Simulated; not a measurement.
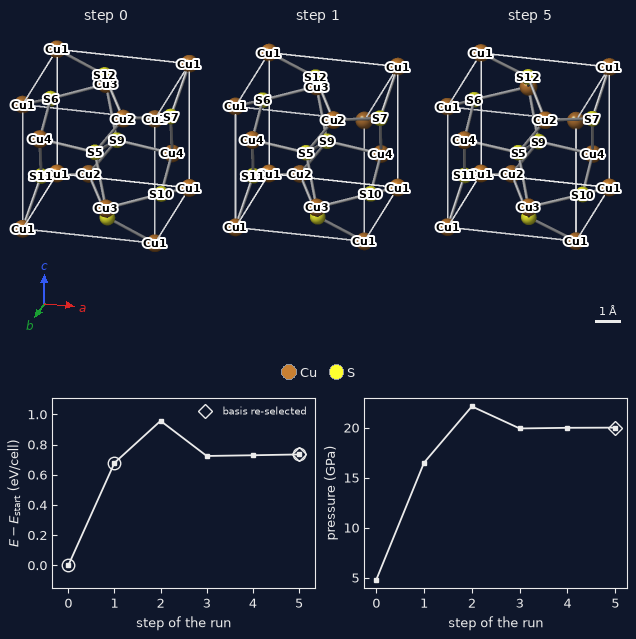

Frames of a relaxation of a crystal of CuS$_{2}$ (a generated structure, set up in Pa-3), marked on the history of the run. Style: ball-and-stick. Shown: the cell of the calculation, from a free direction.

The start is a swapped structure.

Method: DFT, PAW plane waves, PBE.

Input file:
```yaml
crystal:
  lattice:
    - [5.67261351, 0.0, 0.0]
    - [0.0, 5.67261351, 0.0]
    - [0.0, 0.0, 5.67261351]
  atoms:
    - { symbol: Cu, position: [0.0, 0.0, 0.0], spin: 1.0 }
    - { symbol: Cu, position: [0.5, 0.0, 0.5], spin: 1.0 }
    - { symbol: Cu, position: [0.5, 0.5, 0.0], spin: 1.0 }
    - { symbol: Cu, position: [0.0, 0.5, 0.5], spin: 1.0 }
    - { symbol: S, position: [0.38831, 0.38831, 0.38831] }
    - { symbol: S, position: [0.11169, 0.61169, 0.88831] }
    - { symbol: S, position: [0.88831, 0.11169, 0.61169] }
    - { symbol: S, position: [0.61169, 0.88831, 0.11169] }
    - { symbol: S, position: [0.61169, 0.61169, 0.61169] }
    - { symbol: S, position: [0.88831, 0.38831, 0.11169] }
    - { symbol: S, position: [0.11169, 0.88831, 0.38831] }
    - { symbol: S, position: [0.38831, 0.11169, 0.88831] }
kpoints:
  mp_grid: { grid: [4, 4, 4], shift: [0, 0, 0] }
magnetization:
  spin_polarized: true
scf:
  occupations: { method: fermi_dirac }
  lower_state_search: "off"
hamiltonian:
  pseudopotentials: { kind: paw }
  xc: pbe
basis:
  ecutwfc: 420
  fft_grid_basis: typed
relax:
  max_steps: 80
  cell: { p_target: 20.0 }
  f_tol: 0.03
output:
  forces: true
  stress: true
  eigenvalues: true
  bader: true
  populations: true
  elf: true
  write_potential: true
  volumetric_format: npy
  dos:
    e_range: [-12, 8]
    de: 0.05
    projected: { site_lists: { Cu: [Cu], S: [S] } }
checkpoint:
  read: saved_state
```

Launched with:
```bash
dft run input.yaml --threads 2 --pin off --max-ram 4096MiB --backend cpu --events-out ev --progress --plain --runs-dir out
```

Question: What happens along the run?

Answer: Over 4 accepted moves (5 points after the start) the energy rises by 0.735 eV per cell of the calculation. With the target pressure of 20 GPa, the enthalpy E + pV changes by −1.272 eV per cell of the calculation. Largest force component: 0.86 eV/Å at the start, 0.00045 eV/Å at the end. The pressure goes from 4.80 to 20.01 GPa. At 1 point the geometry stayed and the basis and grid were re-selected for the new cell (energy shift of 5.4 meV per cell of the calculation at most each time). The largest moves relative to the cell, 0.060 Å, are those of 8 atoms (S5, S6, S7, S8 and others). S6 goes along [−1 −1 1]. Cu stays in place. The volume changes by −8.8 %, with a = b = c 5.673 → 5.501 Å (−3.0 %). Near-neighbour distances that change, for instance: S5–S9 2.195 → 2.009 Å, Cu1–S10 2.378 → 2.320 Å. The space group stays Pa-3 (No. 205). The program noted that the starting moments weren't kept. The run took 2.3 min on 2 threads of Arm Neoverse V2, with other jobs on the host, peak memory 0.62 GiB. Energy changes below include the shifts from bases selected anew. From step 0 to 1: S atoms move most (0.02 Å), volume −7.8 %, energy +0.679 eV per cell of the calculation. From step 1 to 5: S atoms move most (0.04 Å), volume −1.1 %, energy +56.0 meV per cell of the calculation.

```csv
step,"E − E(0), meV/atom","largest force component, eV/Å","pressure, GPa","volume, Å³/atom",note
0,0.00,0.8567,4.80,15.211,
1,56.58,0.5685,16.51,14.030,
2,79.79,0.1438,22.14,13.730,
3,60.41,0.0090,19.93,13.875,
4,60.80,0.0004,20.00,13.872,
5,61.25,0.0004,20.01,13.872,"same geometry, new basis"
```
